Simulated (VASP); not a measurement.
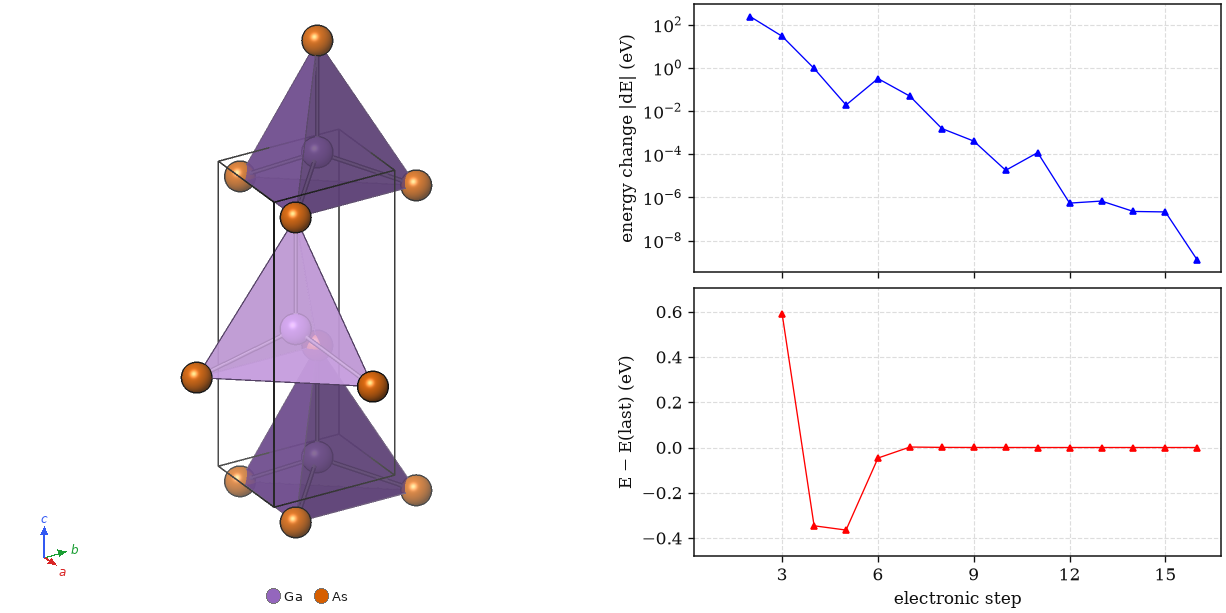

Beside the plot: the structure in its conventional cell.

The plot shows the electronic steps of a calculation: energy change |dE|, free energy less its last value. The first two energies lie far off the scale and aren't drawn.

System: GaAs (P6_3mc, 4 atoms in the cell).
Method: VASP, DFT, PBE, plane waves, PAW; cutoff 520 eV, 12×12×4 k-mesh, Fermi–Dirac smearing of 0.02 eV.

Did the calculation converge?

Answer. Converged, in 16 steps. The energy change falls unevenly and jumps up by a factor of two or more twice on the way down, most sharply at step 6 (by a factor of about 15). The jump at step 6 comes where the charge density, held fixed for the first 5 steps, starts to be updated.

Read the energy change at the first and at the last step drawn.

Answer. It starts near 200 and ends near 10⁻⁹ eV.

Cost: the PBE single point behind this (4 atoms in its input) took 2.2 min of wall time on one MPI rank of Intel Xeon Platinum 8488C. Command: `mpirun -np 1 vasp_std`. The host was shared, so the time is rough.
